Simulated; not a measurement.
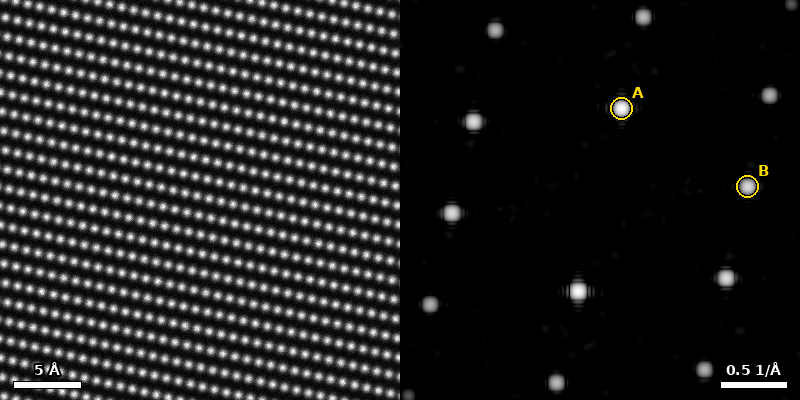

Z-contrast image of Re (Fm-3m, No. 225) along [221]. Simulated incoherent Z contrast: every atom adds Z^1.6 spread by a probe of 0.51 Å full width; channelling and multiple scattering are left out. The probe carries 25 % of its weight in a tail 2.5 times as wide. Shot noise was added. Structure: the end point of a relaxation with DFT PBE, scalar-relativistic, plane waves, PAW; the starting structure was generated, so it need not be a known form of this composition.

The right panel is the modulus of the image's Fourier transform on a logarithmic scale.

a = 3.915 Å, b = 3.915 Å, c = 3.915 Å, α = 90.00°, β = 90.00°, γ = 90.00°

Question: Index the marked spots and give their plane spacings (the zone axis points at the viewer; indices equivalent by symmetry, or all signs reversed, are as good).

Answer: A: (-2 2 0), d = 1.38 Å; B: (0 2 -4), d = 0.88 Å. A and B enclose 72°, and every spot obeys the zone law hu + kv + lw = 0 for [221].

The PBE cell relaxation behind this needed 16 s on one thread (processor not recorded). The program was a development build.
